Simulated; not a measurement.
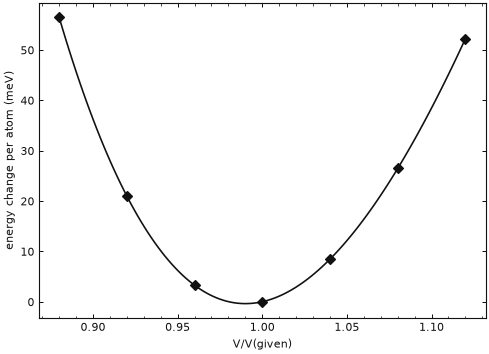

The picture above shows the energy change per atom against V/V(given).

Calculation: plane-wave DFT, scalar-relativistic PAW made under PBE with cores redone for the functional, no dispersion; the given relaxed cell is scaled uniformly, energy at zero smearing counts from the unscaled cell, pressure at the given Fermi-Dirac smearing is positive in compression. Level: PBE, no spin polarisation.

For which of these solids was it computed?
A. Sn, Im-3m (No. 229), 27.6 Å³/atom
B. V, Fd-3m (No. 227), 18.8 Å³/atom
C. Cd, Fd-3m (No. 227), 37.3 Å³/atom

B, V: energy change per atom from 0.00 meV to 56.48 meV, V0 18.57 Å³/atom, B0 65 GPa. The others give: Cd, energy change per atom from 0.00 meV to 35.93 meV, V0 37.45 Å³/atom, B0 14.5 GPa; Sn, energy change per atom from 0.00 meV to 77.39 meV, V0 27.65 Å³/atom, B0 47.3 GPa.

Time and hardware: 21 timed runs behind this (PBE equation of state) took 5.8 to 11 s of wall time each (median 7.9 s), on one thread (processor not recorded). The program was a development build.
